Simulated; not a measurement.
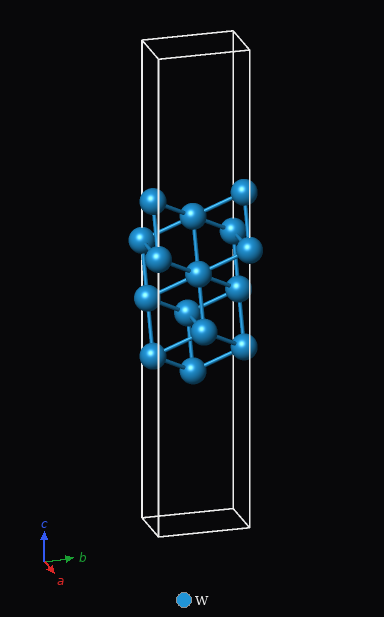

Ball-and-stick drawing of the structure, looking from a general direction. The edges of the simulation cell are marked.

What is this?

- The element is tungsten.
- The cell holds eight atoms.
- Coordination numbers (contacts within bonding distance): W 5 to 8 (mean 7.0). Some metal-metal contacts may not be counted.
- The contacts within bonding distance build W layers parallel to (001).

Its origin is the standard structure of this element; a slab was cut from it. Earlier steps of the study may have refined or changed the cell and positions. A calculation with the program used it as input.

At this level of theory the cell isn't at rest (forces up to 2.1 eV/Å), so its distances can differ from those at equilibrium, the more so the softer the solid.

The PBE single point behind this (8 atoms in its input) took 17 s of wall time on 4 threads of Arm Neoverse V1, with a peak memory of 1 GiB. The host was shared, and the program was a development build.
